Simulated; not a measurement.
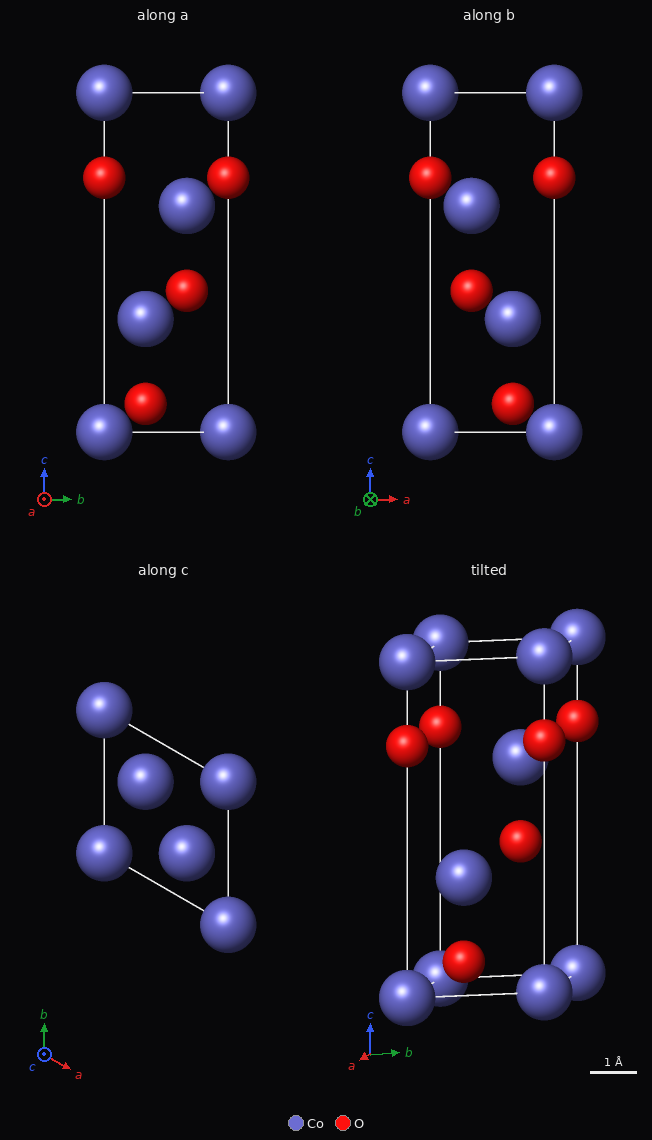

Figure: spheres-only view along the a axis, along the b axis, along the c axis and slightly off an axis. The edges of the conventional unit cell are marked.

Lattice parameters: a = 3.137 Å, b = 3.137 Å, c = 7.435 Å, α = 90.00°, β = 90.00°, γ = 120.00°.

Q: Turn the picture into a table of Wyckoff sites.

A: Space group R3m:H (No. 160).
```
atom  site       x       y       z
  Co    3a  0.3333  0.6667  0.6667
   O    3a  0.3333  0.6667  0.4166
```

The structure was taken from a structure type filled with these elements by a generator (whether the compound takes this form wasn't checked). The final geometry of a relaxation with the program, DFT PBEsol, scalar-relativistic, plane waves, PAW is shown.

The PBEsol cell relaxation behind this (4 atoms in its input) took 9.5 min of wall time on one thread of Intel Xeon at 2.7 GHz, with a peak memory of 0.8 GiB. The host was shared, and the program was a development build.
